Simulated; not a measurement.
## Run report: Zn$_{32}$S$_{32}$, single-point calculation (part 2 of 2)

The same run, continued: Zn$_{32}$S$_{32}$ (F-43m, 64 atoms in the cell); DFT, HSE06, PAW, plane waves; cutoff 420 eV, 1×1×1 k-mesh, Fermi–Dirac smearing of 0.01 eV. The structure was built on a prototype by a generator.

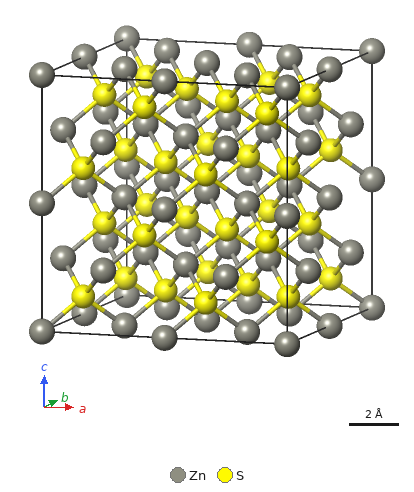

Figure 1. The structure (ball-and-stick view of the cell of the calculation, seen slightly off an axis).

```
hybrid outer 2: dexx = +2.658e-5 eV, tail = 1.93e-7 eV, Δε = 4.14e-3 eV (about 7.99e-5 eV left of the loop's levels)
NSCF: frozen V_eff on 1 k-points
hybrid SCF converged: 2 outer / 12 inner (+4 warm-up), last move |dexx| = 2.66e-5 eV, tail = 1.93e-7 eV
Stability not checked: this state was not tested for a lower state beside it, because the functional holds exact exchange (a hybrid, or Hartree-Fock), whose exchange loop this test does not read (fock_operator; see scf.lower_state_search)
Free energy (F): -135147.248454 eV
Harris-Foulkes:  -135147.248454 eV  (|F-HF|=5.82e-11)
Internal energy: -135147.248454 eV  (E = F + TS)
E sigma→0 (E₀):  -135147.248454 eV
Fermi energy:    7.082968 eV
--- Per-component energies (eV) ---
  E_band       = -738.524873
  E_kinetic    = 7636.678374
  E_local      = -65185.538167  (includes V_loc(G=0)·N_el)
  E_nonlocal   = 20709.597150
  E_hartree    = 27434.843189
  E_xc         = -5982.613162
  E_vxc        = -3588.857001  (∫ρ·V_xc dr)
  E_exx        = -1705.338011  (= α·E_x^exact, valence–valence)
  E_paw        = -77669.388485  (= ΣΔE_a)
  E_vpaw       = -11769.393410  (= ΣTr[D̂ρ^β])
  E_aug_tail   = -0.011764  (compensation charges beyond the density's cutoff)
  E_ewald      = -40402.991762
  E_core_change = 17.514185  (= ΣΔE_core)
  E_smearing   = -0.000000  (= −TS)
  E_closure    = -0.000000  (closes the sum)
  Σ components = -135147.248454   (vs F -135147.248454, Δ=-2.91e-11)
--- Forces (eV/Å), atoms counted from 1 ---
  atom   1  Zn     0.00000000    -0.00000000     0.00000000
  atom   2  Zn     0.00000000    -0.00000000     0.00000000
  atom   3  Zn     0.00000000    -0.00000000    -0.00000000
  atom   4  Zn     0.00000000    -0.00000000    -0.00000000
  atom   5  Zn     0.00000000    -0.00000000    -0.00000000
  atom   6  Zn     0.00000000    -0.00000000    -0.00000000
  atom   7  Zn     0.00000000    -0.00000000     0.00000000
  atom   8  Zn     0.00000000    -0.00000000    -0.00000000
  atom   9  Zn     0.00000000    -0.00000000     0.00000000
  atom  10  Zn     0.00000000    -0.00000000     0.00000000
  atom  11  Zn     0.00000000    -0.00000000    -0.00000000
  atom  12  Zn     0.00000000    -0.00000000    -0.00000000
  atom  13  Zn     0.00000000    -0.00000000    -0.00000000
  atom  14  Zn     0.00000000    -0.00000000    -0.00000000
  atom  15  Zn     0.00000000    -0.00000000     0.00000000
  atom  16  Zn     0.00000000    -0.00000000    -0.00000000
  atom  17  Zn     0.00000000    -0.00000000     0.00000000
  atom  18  Zn     0.00000000    -0.00000000     0.00000000
  atom  19  Zn     0.00000000    -0.00000000    -0.00000000
  atom  20  Zn     0.00000000    -0.00000000     0.00000000
  atom  21  Zn     0.00000000    -0.00000000    -0.00000000
  atom  22  Zn     0.00000000    -0.00000000     0.00000000
  atom  23  Zn     0.00000000    -0.00000000    -0.00000000
  atom  24  Zn     0.00000000    -0.00000000    -0.00000000
  atom  25  Zn     0.00000000    -0.00000000     0.00000000
  atom  26  Zn     0.00000000    -0.00000000     0.00000000
  atom  27  Zn     0.00000000    -0.00000000     0.00000000
  atom  28  Zn     0.00000000    -0.00000000     0.00000000
  atom  29  Zn     0.00000000    -0.00000000     0.00000000
  atom  30  Zn     0.00000000    -0.00000000     0.00000000
  atom  31  Zn     0.00000000    -0.00000000    -0.00000000
  atom  32  Zn     0.00000000    -0.00000000     0.00000000
  atom  33  S     -0.00000000     0.00000000     0.00000000
  atom  34  S     -0.00000000     0.00000000     0.00000000
  atom  35  S     -0.00000000     0.00000000    -0.00000000
  atom  36  S     -0.00000000     0.00000000     0.00000000
  atom  37  S     -0.00000000    -0.00000000    -0.00000000
  atom  38  S      0.00000000    -0.00000000    -0.00000000
  atom  39  S      0.00000000    -0.00000000     0.00000000
  atom  40  S      0.00000000    -0.00000000     0.00000000
  atom  41  S     -0.00000000     0.00000000     0.00000000
  atom  42  S     -0.00000000     0.00000000     0.00000000
  atom  43  S     -0.00000000     0.00000000    -0.00000000
  atom  44  S     -0.00000000     0.00000000     0.00000000
  atom  45  S     -0.00000000     0.00000000     0.00000000
  atom  46  S      0.00000000     0.00000000    -0.00000000
  atom  47  S     -0.00000000     0.00000000     0.00000000
  atom  48  S     -0.00000000     0.00000000     0.00000000
  atom  49  S     -0.00000000     0.00000000     0.00000000
  atom  50  S     -0.00000000     0.00000000     0.00000000
  atom  51  S     -0.00000000     0.00000000    -0.00000000
  atom  52  S     -0.00000000     0.00000000    -0.00000000
  atom  53  S      0.00000000     0.00000000     0.00000000
  atom  54  S     -0.00000000     0.00000000    -0.00000000
  atom  55  S     -0.00000000     0.00000000     0.00000000
  atom  56  S     -0.00000000     0.00000000     0.00000000
  atom  57  S     -0.00000000     0.00000000     0.00000000
  atom  58  S     -0.00000000     0.00000000     0.00000000
  atom  59  S     -0.00000000     0.00000000    -0.00000000
  atom  60  S     -0.00000000     0.00000000    -0.00000000
  atom  61  S      0.00000000    -0.00000000     0.00000000
  atom  62  S      0.00000000    -0.00000000    -0.00000000
  atom  63  S      0.00000000     0.00000000     0.00000000
  atom  64  S      0.00000000    -0.00000000    -0.00000000
  max |Σ_I F_I| component: 7.33e-21 eV/Å
--- Band table (eV) ---
  k-point 0: bands = ["-9.1127", "-8.4840", "-8.4840", "-8.4840", "-8.4840", "-8.4840", "-8.4840", "-8.1109", "-8.1109", "-8.1109", ... 142 levels left out ..., "-2.1502", "-2.1502", "-2.1502", "-2.1502", "-2.1502", "-2.1502", "-2.1409", "-2.1409", "-2.1409", "-2.1409", "-2.1409", "-2.1409", "-2.1058", "-2.1058", "-2.1058", "-2.0741", "-2.0741", "-2.0741", "-2.0741", "-2.0741", "-2.0741", "-2.0741", "-2.0741", "-2.0741", "-2.0741", "-2.0741", "-2.0741", "-1.9291", "-1.9291",
      "-1.9291", "-1.9291", "-1.8867", "-1.8867", "-1.8867", "-1.7082", "-1.7082", "-1.7082", "-1.7082", "-1.7082", "-1.7082", "-0.3938", "-0.3938", "-0.3938", "-0.3938", "0.2571", "0.2571", "0.2571", "0.4175", "0.4175", "0.4175", "0.4175", "0.4175", "0.4175", "0.9747", "0.9747", "0.9747", "0.9747", "0.9747", "0.9747", "0.9747", "0.9747", "0.9747", "0.9747", "0.9747", "0.9747", "2.2845", "2.2845", "2.2845", "2.2845",
      "2.2845", "2.2845", "2.3880", "2.3880", "2.3880", "2.3880", "2.3880", "2.3880", "2.5527", "2.5527", "2.5527", "2.5527", "2.5527", "2.5527", "2.5929", "2.5929", "2.5929", "2.5929", "2.5929", "2.5929", "2.5929", "2.5929", "2.5929", "2.5929", "2.5929", "2.5929", "2.9224", "2.9224", "2.9224", "2.9224", "2.9224", "2.9224", "3.9932", "3.9932", "3.9932", "3.9932", "3.9932", "3.9932", "3.9932", "3.9932",
      "3.9932", "3.9932", "3.9932", "3.9932", "4.3628", "4.3628", "4.3628", "4.3628", "4.3628", "4.3628", "4.3628", "4.3628", "4.3628", "4.3628", "4.3628", "4.3628", "4.4039", "4.4039", "4.4039", "4.4039", "4.4039", "4.4039", "4.4039", "4.4039", "5.3480", "5.3480", "5.3480", "8.8070", "9.6815", "9.6815", "9.6815", "9.9642", "9.9642", "9.9642", "9.9642", "10.6189", "10.6189", "10.6189", "10.9387", "10.9387",
      "10.9387", "10.9387", "10.9387", "10.9387", "11.3188", "11.3188", "11.3188", "11.3188", "11.3188", "11.3188", "11.5968", "11.5968", "11.5968", "11.5968", "11.5968", "11.5968", "11.5968", "11.5968", "11.5968", "11.5968", "11.5968", "11.5968", "12.1234", "12.1234", "12.1234", "12.1234", "12.1234", "12.1234", "13.0051", "13.0051", "13.0051", "13.0051", "13.0051", "13.0051", "13.0222", "13.0222", "13.0222", "13.3174", "13.3174", "13.3174",
      "13.3174", "13.3174", "13.3174", "13.3174", "13.3174", "13.3174", "13.3174", "13.3174", "13.3174", "13.5155", "13.5155"]
--- Löwdin populations: 64 sites ---
  site symbol       q [e]
     0     Zn     10.6758
     1     Zn     10.6758
     2     Zn     10.6758
     3     Zn     10.6758
     4     Zn     10.6758
     5     Zn     10.6758
     6     Zn     10.6758
     7     Zn     10.6758
     8     Zn     10.6758
     9     Zn     10.6758
    10     Zn     10.6758
    11     Zn     10.6758
    12     Zn     10.6758
    13     Zn     10.6758
    14     Zn     10.6758
    15     Zn     10.6758
    16     Zn     10.6758
    17     Zn     10.6758
    18     Zn     10.6758
    19     Zn     10.6758
    20     Zn     10.6758
    21     Zn     10.6758
    22     Zn     10.6758
    23     Zn     10.6758
    24     Zn     10.6758
    25     Zn     10.6758
    26     Zn     10.6758
    27     Zn     10.6758
    28     Zn     10.6758
    29     Zn     10.6758
    30     Zn     10.6758
    31     Zn     10.6758
    32      S      7.1457
    33      S      7.1457
    34      S      7.1457
    35      S      7.1457
    36      S      7.1457
    37      S      7.1457
    38      S      7.1457
    39      S      7.1457
    40      S      7.1457
    41      S      7.1457
    42      S      7.1457
    43      S      7.1457
    44      S      7.1457
    45      S      7.1457
    46      S      7.1457
    47      S      7.1457
    48      S      7.1457
    49      S      7.1457
    50      S      7.1457
    51      S      7.1457
    52      S      7.1457
    53      S      7.1457
    54      S      7.1457
    55      S      7.1457
    56      S      7.1457
    57      S      7.1457
    58      S      7.1457
    59      S      7.1457
    60      S      7.1457
    61      S      7.1457
    62      S      7.1457
    63      S      7.1457
  spilling = 0.009918 (of n_electrons = 576.000000)
```

### Results in brief

- outcome: converged
- space group (tolerance 0.01 Å): F-43m (216)
- electrons treated: 576
- free energy: −135147.2485 eV
- Fermi energy: 7.083 eV
- largest force (length of the vector): under 0.001 eV/Å
- wall time: 35 s (CPU time 2.1 min)
- peak memory: 4.3 GiB

### Remarks

The k-point mesh may be coarse for a cell of this size, so the results may not be converged.
